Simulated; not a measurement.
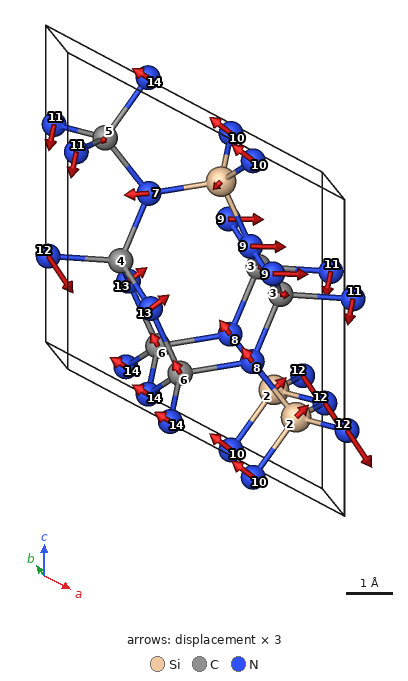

This is a relaxation of solid SiC₂N₄ (built on the beta-nitride host type). The starting structure is drawn; red arrows show the displacements (the part carried along by the change of the cell is left out), 3 times their true length.

The picture is a ball-and-stick view of the cell of the calculation, seen slightly off an axis.

Level of theory: DFT, PBE, plane waves, PAW. (plane-wave cutoff 420 eV; k-point mesh 4 × 8 × 4; occupations fermi dirac; smearing width 0.02 eV; no spin polarisation; cell and atoms relaxed; force threshold 0.005 eV/Å)

**Atoms of which element are displaced furthest, and by how much?**

Nitrogen: up to 0.34 Å, against 0.13 Å for silicon.

**What happened in the run?**

An N atom moves most relative to the cell: 0.34 Å along [1 0 −1]. Largest moves by element: N 0.34 Å, Si 0.13 Å, C 0.12 Å. The volume changes by −10.9 %, with a 7.121 → 7.074 Å (−0.7 %), b 2.720 → 2.611 Å (−4.0 %), c 7.121 → 6.721 Å (−5.6 %), β 120.0° → 121.0°. Among the contacts that change: N–Si 2.903 → 2.386 Å, C–N 1.624 → 1.386 Å, C–N 1.619 → 1.446 Å, C–N 1.619 → 1.466 Å. Among the angles between lasting bonds that change: N–Si–N 106.8° → 123.2°, N–Si–N 110.1° → 125.3°, N–Si–N 106.8° → 92.3°. The space group stays Pm (No. 6). The energy falls by 3.592 eV per cell of the calculation in 17 accepted moves (19 points after the start). The largest force component goes from 6.4 to 0.0024 eV/Å. Pressure: −17.08 GPa at the start and −0.02 GPa at the end. The SCF was repeated twice at an unchanged geometry on a basis and grid sized afresh for the cell, which shifted the energy by 36.8 meV per cell of the calculation at most.

Timing: the PBE relaxation behind this (14 atoms in its input) needed 52 s of wall time on one NVIDIA H100 GPU, with 2 threads of AMD EPYC 7R13 (Zen 3). The machine was shared, and the program was a development build.
